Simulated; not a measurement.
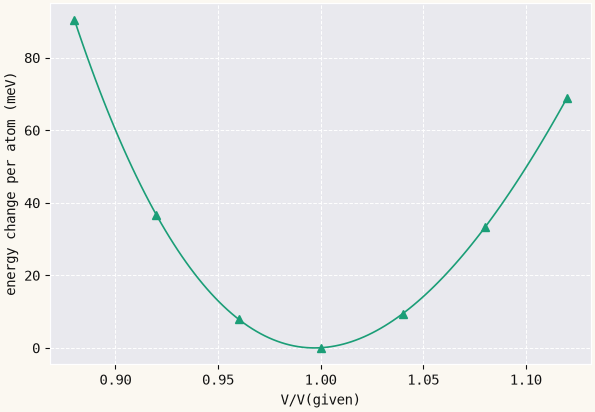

The figure shows the energy change per atom against V/V(given) for B, space group P6_3/mmc (No. 194).

Structure:
```cif
data_structure
_symmetry_space_group_name_H-M 'P 1'
_symmetry_Int_Tables_number 1
_cell_length_a 1.6962
_cell_length_b 1.6962
_cell_length_c 6.9341
_cell_angle_alpha 90.000
_cell_angle_beta 90.000
_cell_angle_gamma 120.000
_cell_volume 17.28
loop_
_atom_site_label
_atom_site_type_symbol
_atom_site_fract_x
_atom_site_fract_y
_atom_site_fract_z
_atom_site_occupancy
B1 B 0.33333 0.66667 0.25000 1
B2 B 0.66667 0.33333 0.75000 1
```

How it was computed, with an electronic-structure code: plane-wave DFT, scalar-relativistic PAW made under PBE with cores redone for the functional, no dispersion; the given relaxed cell is scaled uniformly, energy at zero smearing counts from the unscaled cell, pressure at the given Fermi-Dirac smearing is positive in compression. Level: LDA, no spin polarisation.

wave cutoff 420 eV; smearing width 0.1 eV; k mesh 24×24×5.

V(given) is 8.64 Å³/atom.

From this curve and the settings, what does the calculation give for the pressure at the same points?

The pressure falls from 31.43 GPa at V/V(given) 0.88 to −18.88 GPa at 1.12, and changes sign near 1.00.

```
V/V(given)  pressure (GPa)
      0.88           31.43
      0.92           18.80
      0.96            8.25
      1.00           -0.52
      1.04           -7.80
      1.08          -13.85
      1.12          -18.88
```

Run times: 7 timed runs behind this (inputs of 2 atoms) took 0.84 to 1.3 s of wall time each (median 0.9 s), on 2 threads of Arm Neoverse V1. The hosts were shared, and the program was a development build.
